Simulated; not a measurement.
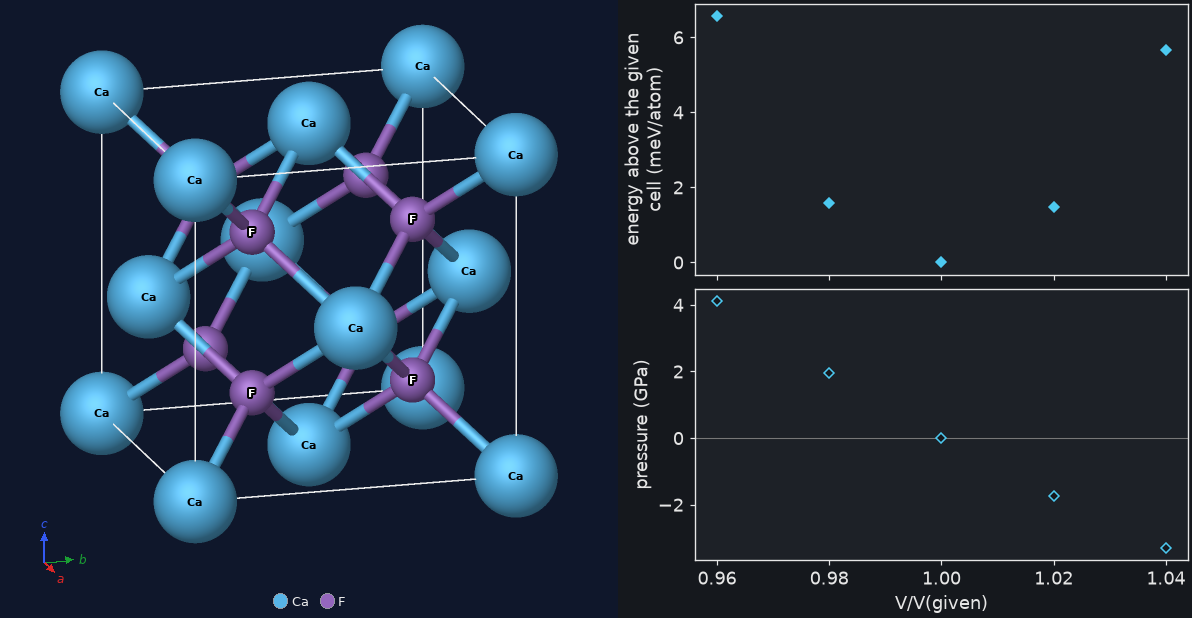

**Figure.** Energy above the given cell and pressure against V/V(given) for CaF₂, space group Fm-3m (No. 225) (cell built by us, not taken from a database). The conventional cell is drawn beside the plot.

V(given) is 13.30 Å³/atom.

The energy above the given cell is 6.56 meV/atom at V/V(given) 0.96 and 5.65 meV/atom at 1.04; the lowest computed point is at V/V(given) 1.00 (0.00 meV/atom), and no other minimum shows. The pressure falls from 4.10 GPa at V/V(given) 0.96 to −3.29 GPa at 1.04, and changes sign near 1.00. The bulk modulus is 91.5 GPa. The bulk modulus pressure slope is 4.58. The gap on the k mesh is 8.08 eV.

Computed with an electronic-structure code: plane-wave density functional theory, PAW datasets, Gaussian smearing 0.05 eV: equation of state, the given zero-pressure cell scaled in volume with shape and atoms relaxed (as far as symmetry leaves them free). Level: r2SCAN with D3(BJ)-ATM, no spin polarisation. The state reached is without moments.

```csv
setting,value
exact exchange fraction,0
fraction rule,fixed
exchange screening,0 1/Å
wave cutoff,500 eV
k mesh,8×8×8
```

Structure:
```cif
data_structure
_symmetry_space_group_name_H-M 'P 1'
_symmetry_Int_Tables_number 1
_cell_length_a 3.8357
_cell_length_b 3.8357
_cell_length_c 3.8357
_cell_angle_alpha 60.000
_cell_angle_beta 60.000
_cell_angle_gamma 60.000
_cell_volume 39.90
loop_
_atom_site_label
_atom_site_type_symbol
_atom_site_fract_x
_atom_site_fract_y
_atom_site_fract_z
_atom_site_occupancy
Ca1 Ca 0.00000 0.00000 0.00000 1
F1 F 0.25000 0.25000 0.25000 1
F2 F 0.75000 0.75000 0.75000 1
```

Run times: 5 of the runs behind this (inputs of 3 atoms) took 1.1 s of wall time each, on 4 threads of Arm Neoverse V1. Launch command: `dft run input.yaml --threads 4 --pin off --max-ram 8192MiB --backend cpu --events-out ev --progress --plain --runs-dir out`. The hosts were shared, so the times are rough. The program was a development build.
